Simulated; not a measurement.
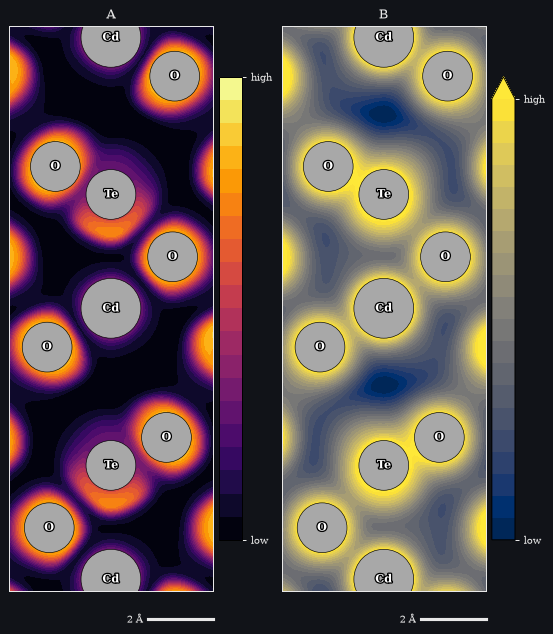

CdTeO3: 2 fields on the (100) plane of the conventional cell, with unlabelled colour scales. Grey discs cover the atomic cores.

Space group R3c; a cell that goes back to a database of computed crystals (as listed there, or changed since), not necessarily the ambient phase; started from the NaNbO3-161 prototype, which need not be the ambient phase.

All numbers below come from an electronic-structure code, DFT, r2SCAN+rVV10, plane waves, PAW.

> Which field does each panel show? The fields are: electron localisation function and valence pseudo-density.

Panel A: electron localisation function. Panel B: valence pseudo-density. From the grid: Te–O (1.91 Å): ρ is about 0.97 e/Å³ halfway; the ELF peaks at about 0.75 in the valence shell of O, 0.6 Å from its nucleus, and is about 0.40 at the midpoint. Cd–O (2.29 Å): the density is about 0.38 e/Å³ at the midpoint; the ELF peaks at about 0.85 in the valence shell of O, 0.6 Å from its nucleus, and drops to about 0.10 between the two atoms: no localised pair shows between them.

The r2SCAN+rVV10 single point behind this (10 atoms in its input) took 34 s of wall time on 4 threads of Arm Neoverse V1, with a peak memory of 1.2 GiB. The host was shared, so the time is rough. The program was a development build.
